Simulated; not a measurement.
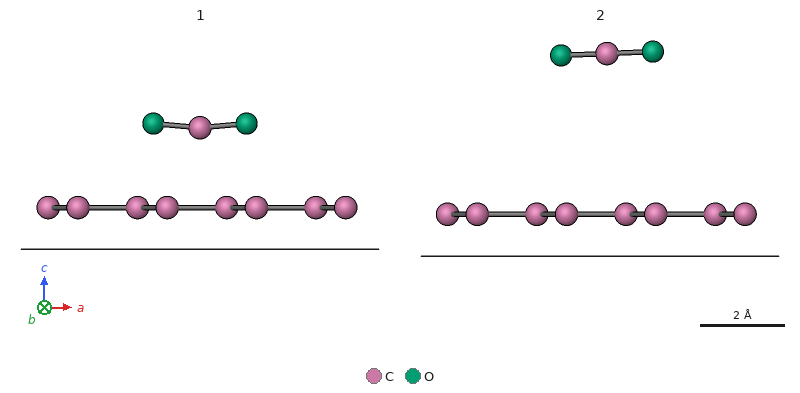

Two geometries of a slab of composition C33O2, drawn at one scale. One is the start of a relaxation, the other its converged end. Style: ball-and-stick. Shown: the cell of the calculation, outlined in the plane, without the vacuum (origin shifted), along the b axis.

The calculation used DFT PBE, scalar-relativistic, plane waves, PAW. Set-up: plane-wave cutoff 420 eV; k-point mesh 2 × 2 × 1; occupations fermi dirac; smearing width 0.02 eV; no spin polarisation; atoms relaxed in a fixed cell; force threshold 0.03 eV/Å; at most 60 steps.

> Which one is relaxed?

Structure 2 is the relaxed one. It is CO2 on graphene monolayer, set down by a guess. The run was meant to prepare an end point of a later path (molecule hop) calculation, from a guessed geometry; whether the relaxed structure still is that end point isn't judged here. After 12 accepted moves (13 points after the start) the energy has fallen by 4.247 eV per cell of the calculation. The largest force component goes from 4.3 to 0.006 eV/Å. 1 step only repeated the SCF at the same geometry. The largest move relative to the structure's centre is that of a C atom, 1.78 Å along the normal (+c). Largest moves by element: C 1.78 Å, O 1.73 Å. The cell stays as it was. Among the angles between lasting bonds that change: O–C–O 170.2° → 179.9°. The run took 2.7 min on 2 threads of Intel(R) Xeon(R) Platinum 8259CL CPU @ 2.50GHz (Skylake/Cascade Lake) (shared host), peak memory 1.8 GiB.
